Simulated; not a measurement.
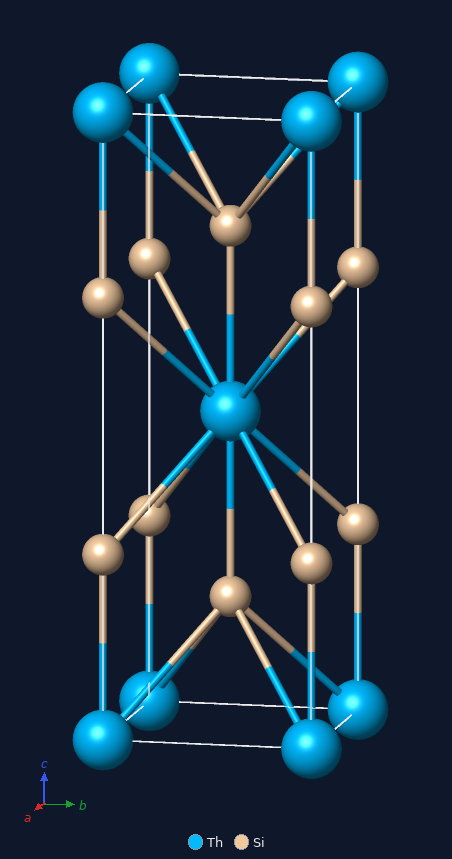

Structure drawing (ball-and-stick), viewed slightly off an axis. The edges of the conventional unit cell are marked.

ThSi2, space group I4/mmm (No. 139), a = 3.449 Å, b = 3.449 Å, c = 10.316 Å, α = 90.00°, β = 90.00°, γ = 90.00°. Starting structure: a structure type filled with these elements by a generator (whether the compound takes this form wasn't checked). Earlier steps of the study may have refined or changed the cell and positions. A calculation with the program used it as input.

This one geometry was computed with an electronic-structure code (DFT, plane waves, PAW) at four levels of theory: PBE with spin-orbit coupling, r2SCAN, PBEsol and LDA.

Question: Which level gives the highest pressure at this volume, and what does that say about its equilibrium volume?

Answer: Highest: PBE with spin-orbit coupling (-0.1 GPa) and r2SCAN (0.3 GPa), which points to the largest equilibrium volume. Lowest, with the smallest volume: LDA (-4.6 GPa). Levels within 0.5 GPa of each other can't be told apart.

Question: How does the band gap change with the level of theory?

Answer: All levels give a metal.

Question: Collect the results in a table.

Answer:
| level | cutoff (eV) | k-mesh of the run's cell | gap (eV) | pressure (GPa) |
| --- | --- | --- | --- | --- |
| PBE with spin-orbit coupling | 420 | 14×14×14 | metal | -0.1 |
| r2SCAN | 500 | 14×14×14 | metal | 0.3 |
| PBEsol | 420 | 14×14×14 | metal | -3.1 |
| LDA | 420 | 14×14×14 | metal | -4.6 |

Gaps are taken on the k-mesh or band path of each run.

Wall-clock times with 3 atoms in the input: PBEsol single point, 8.3 s; LDA single point, 8.5 s; r2SCAN single point, 24 s; PBE single point with spin-orbit coupling, 79 s. They ran on 2 threads of Arm Neoverse V1. Launch command: `dft run input.yaml --threads 2 --pin off --max-ram 3072MiB --backend cpu --events-out ev --progress --plain --runs-dir out`. Each time covers all that its run computed. The hosts were shared, and the program was a development build.
